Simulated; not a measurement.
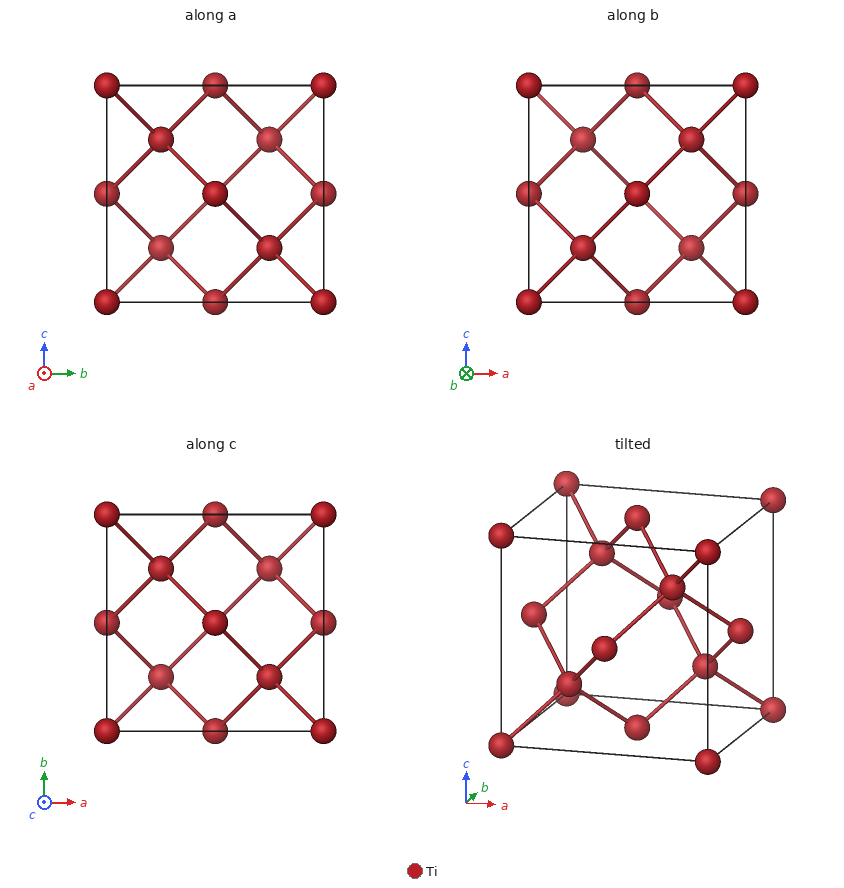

We look at a ball-and-stick model of the crystal along the a axis, along the b axis, along the c axis and slightly off an axis. The outline marks the conventional unit cell.

Lattice parameters: a = 5.900 Å, b = 5.900 Å, c = 5.900 Å, α = 90.00°, β = 90.00°, γ = 90.00°. Put a along x and b in the xy plane.

Q: Record the structure as a POSCAR file.

A:
```
Ti
1.0
     5.900    0.000    0.000
     0.000    5.900    0.000
     0.000    0.000    5.900
Ti
8
Direct
  0.7500 0.7500 0.2500
  0.0000 0.5000 0.5000
  0.7500 0.2500 0.7500
  0.0000 0.0000 0.0000
  0.2500 0.7500 0.7500
  0.5000 0.5000 0.0000
  0.2500 0.2500 0.2500
  0.5000 0.0000 0.5000
```

Origin of the cell: a structure type filled with this element by a generator (whether the element takes this form wasn't checked). Earlier steps of the study may have refined or changed the cell and positions. A calculation with the program used it as input.

Run time: the RPBE equation of state behind this (2 atoms in its input) took 1.6 s (wall time) on 2 threads of Arm Neoverse V2. The host was shared with other jobs. The program was a development build.
